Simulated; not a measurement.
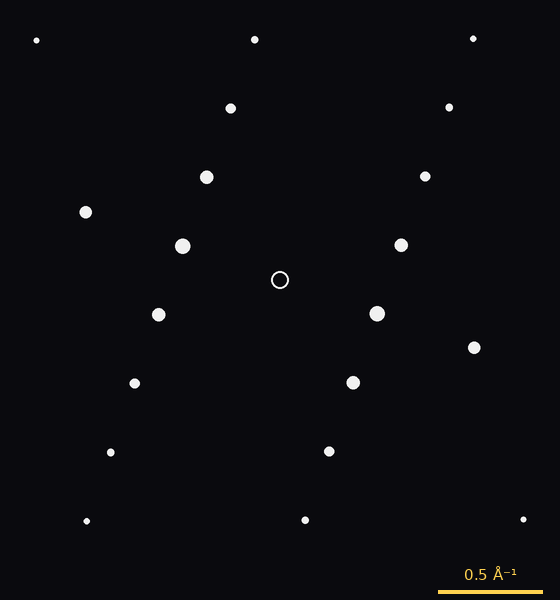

The pattern is a kinematic simulation for 300 kV electrons (no multiple scattering; isotropic B = 0.5 Å²).

It belongs to C, space group Pm-3n (No. 223), a = 4.03 Å. Structure: coordinates from a relaxation with the program, DFT, BLYP, plane waves (420 eV) with PAW, scalar-relativistic; the starting structure was generated, so it need not be a known form of this composition.

Determine the zone axis from the geometry of the pattern.

Answer. The spots form a rectangular net whose two shortest vectors correspond to d = 2.85 Å and 2.01 Å, 90.0° apart. They index as 1 -1 0 (itself too weak to see) and 0 0 2, so the zone axis is ±[110] (or an equivalent direction of <110>).

Cost: the BLYP relaxation behind this (8 atoms in its input) needed 4.9 s of wall time on 4 threads of Arm Neoverse V1, with a peak memory of 0.35 GiB. The host was shared, so the time is rough. The program was a development build.
